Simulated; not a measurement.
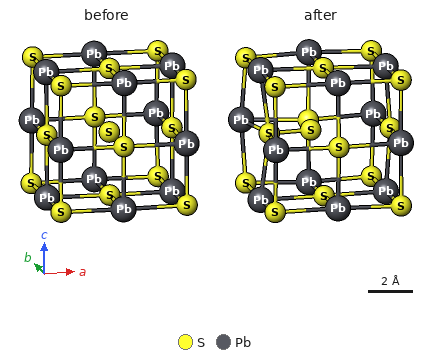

The structure of a defect cell of composition S33Pb31 (cell charge +2) before (left) and after (right) a relaxation, at one scale.

The picture is a ball-and-stick view of the atoms within 5.8 Å of the atom that moves most (axes of the cell of the calculation (origin shifted)), seen slightly off an axis.

Level of theory: DFT, PBEsol, PAW, plane waves. Settings: plane-wave cutoff 420 eV; k-point mesh 1 × 1 × 1; mesh shifted by (0.25, 0.25, 0.25); collinear spin; atoms relaxed in a fixed cell; force threshold 0.03 eV/Å; at most 80 steps.

Q: What changed between the two?

A: An S atom moves most: 0.67 Å along [−1 1 0]. By element the largest moves are S 0.67 Å, Pb 0.25 Å. The cell stays as it was. Some distances before and after: S–S 2.934 → 2.053 Å, S–S 2.911 → 2.053 Å, S–S 2.933 → 3.655 Å, Pb–S 2.880 → 3.173 Å. New near contacts form, among them: S–S (2.91 → 2.05 Å), S–S (2.93 → 2.05 Å). Among the angles between lasting bonds that change: Pb–S–Pb 179.1° → 163.0°. The energy falls by 2.047 eV per cell of the calculation in 12 geometry steps. The largest force component goes from 0.26 to 0.012 eV/Å. The program noted that the starting moments weren't kept. Cost: 14 s on 1 × NVIDIA GB200 with 8 threads of Arm Neoverse-V2, peak memory 2.1 GiB.

Limits of the set-up: the cell is charged, on a uniform background, and energies carry no finite-size correction.
